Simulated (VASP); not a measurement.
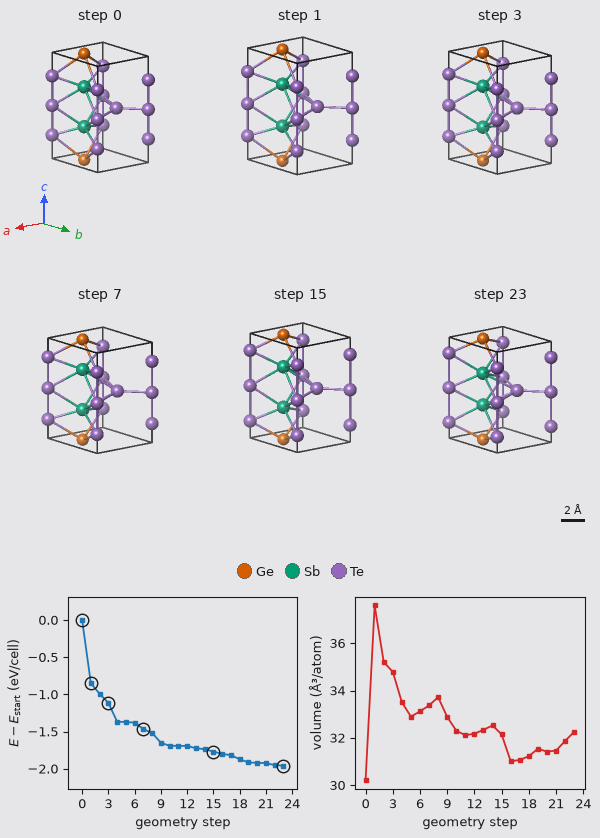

Frames of a relaxation of a crystal of GeSb$_{2}$Te$_{4}$ (a generated structure, set up in P-6m2), marked on the history of the run. The picture is a ball-and-stick view of the cell of the calculation, seen from a free direction.

The run lets cell and atoms move.

All numbers below come from Kohn-Sham DFT of a periodic cell, PBE, VASP PAW PBE potentials, recommended in VASP.

The input:
```
ALGO = Fast
EDIFF = 1E-4
EDIFFG = -0.08
ENCUT = 520
GGA = PE
IBRION = 2
ISIF = 3
ISMEAR = 0
LASPH = True
LCHARG = False
LREAL = False
LWAVE = False
NELM = 60
NSW = 24
PREC = Normal
SIGMA = 0.15
```

Launched with:
```bash
cat potpaw_PBE.64/Ge_d/POTCAR potpaw_PBE.64/Sb/POTCAR potpaw_PBE.64/Te/POTCAR > POTCAR
mpirun -np 1 vasp_std > vasp.out
```

What happens along the run?

Answer. The relaxation stopped without meeting its thresholds, so the last structure isn't shown to be converged. The largest moves relative to the cell, 0.63 Å, are those of Te atoms. Largest moves by element: Te 0.63 Å, Sb 0.30 Å. Ge stays in place. The volume changes by +6.8 %, with a = b 4.873 → 5.166 Å (+6.0 %), c 10.282 → 9.771 Å (−5.0 %). Some distances before and after: Te–Te 4.556 → 3.076 Å, Sb–Te 2.964 → 3.492 Å, Te–Te 2.863 → 3.347 Å, Ge–Te 3.620 → 3.356 Å. Among the angles between lasting bonds that change: Te–Sb–Te 111.1° → 125.6°, Te–Sb–Te 91.1° → 100.8°. The space group stays P-6m2 (No. 187). Over 23 geometry steps the energy falls by 1.958 eV per cell of the calculation. The largest force component goes from 2.2 to 0.36 eV/Å. The pressure goes from 8.33 to 0.16 GPa. From step 0 to 1: Te atoms move most (0.11 Å), volume +24.4 %, energy −0.850 eV per cell of the calculation. From step 1 to 3: Sb atoms move most (0.02 Å), volume −7.5 %, energy −0.265 eV per cell of the calculation. From step 3 to 7: Te atoms move most (0.21 Å), volume −4.1 %, energy −0.353 eV per cell of the calculation. From step 7 to 15: Te atoms move most (0.28 Å), volume −3.7 %, energy −0.302 eV per cell of the calculation. From step 15 to 23: Sb atoms move most (0.36 Å), volume +0.4 %, energy −0.189 eV per cell of the calculation.

```tsv
step	E − E(0), meV/atom	largest force component, eV/Å	pressure, GPa	volume, Å³/atom
0	0.00	2.2130	8.33	30.210
1	-121.37	0.5544	-2.86	37.592
2	-141.78	0.7271	-0.68	35.204
3	-159.18	0.7715	-0.68	34.790
4	-195.23	0.7909	0.25	33.504
5	-195.94	0.6744	0.91	32.899
6	-197.08	0.7347	0.64	33.120
7	-209.55	0.4551	-0.13	33.369
8	-216.79	0.1750	-0.92	33.722
9	-235.78	0.3755	-0.50	32.882
10	-241.59	0.5052	-0.03	32.304
11	-241.74	0.5359	0.41	32.110
12	-241.80	0.5274	0.27	32.176
13	-246.36	0.4337	-0.10	32.339
14	-247.98	0.2697	-0.39	32.526
15	-252.75	0.2181	-0.39	32.144
16	-257.18	0.2489	1.40	31.011
17	-259.60	0.3092	1.17	31.065
18	-267.44	0.4619	0.87	31.227
19	-273.53	0.3251	0.86	31.542
20	-274.42	0.3175	0.78	31.419
21	-274.78	0.2663	0.83	31.461
22	-278.78	0.3127	0.47	31.870
23	-279.78	0.3596	0.16	32.257
```

Cost: the PBE cell relaxation behind this (7 atoms in its input) lasted 3.7 min of wall time on one MPI rank of Intel Xeon 6975P-C (Granite Rapids). The host was shared with other jobs, which can slow a run.
